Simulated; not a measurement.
System: antifluorite-type Be₂C, space group Fm-3m (No. 225), 3 atoms in the primitive cell, relaxed with r2SCAN; unstrained, cubic a = 4.321 Å. The cell is strained biaxially in the (111) plane; the length along [111] and the atoms are relaxed again with r2SCAN. Points keep the names of the unstrained cell; those that the strain makes unlike carry their directions on the cubic axes x, y, z. Method: PBE, built-in PAW set, no spin polarisation, no spin-orbit coupling, 10×10×10 k mesh, 420 eV cutoff.

At 0 % the lowest conduction levels at the points plotted lie 1.17 eV (X), 4.15 eV (Γ), 5.03 eV (L [1−1−1]/[1−11]/[11−1]) and 5.03 eV (L [111]) above the valence top at Γ.

Question: How does each level move from −2.5 % to 0 %?

Answer: X rises by 0.04 eV, Γ rises by 0.54 eV, L [1−1−1]/[1−11]/[11−1] rises by 0.29 eV and L [111] falls by 0.31 eV. Unstrained, the L points are equivalent. At −2.5 % the lowest conduction level is 4.74 eV at L [1−1−1]/[1−11]/[11−1] and 5.34 eV at L [111] above the valence top, a splitting of 0.60 eV, or 240 meV for each 1 % of strain on average. The lowest is the one at X, over the whole range, so among these points the gap stays indirect.

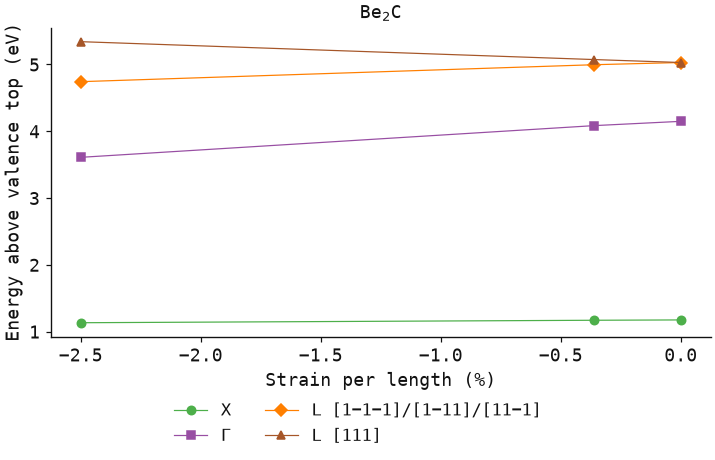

Lowest conduction level at each named k point, counted from the valence-band top at Γ.

| strain | X (eV) | Γ (eV) | L [1−1−1]/[1−11]/[11−1] (eV) | L [111] (eV) |
| --- | --- | --- | --- | --- |
| −2.5 % | 1.13 | 3.61 | 4.74 | 5.34 |
| −0.36 % | 1.17 | 4.08 | 5.00 | 5.07 |
| 0 % | 1.17 | 4.15 | 5.03 | 5.03 |

The strain splits the threefold valence top at Γ, and levels count from its highest part. LDA, GGA and most meta-GGA functionals understate gaps. The cell was built by a generator and needn't be a form met in nature.

Cost: 3 timed runs behind this (PBE single point; inputs of 3 atoms) needed 0.48 to 1.1 s of wall time each, on 4 threads of Arm Neoverse N1 or Arm Neoverse V1. Launch command of the longest: `dft run input.yaml --threads 4 --pin off --max-ram 3686MiB --backend cpu --events-out ev --progress --plain --runs-dir out`. The hosts were shared, and the program was a development build.
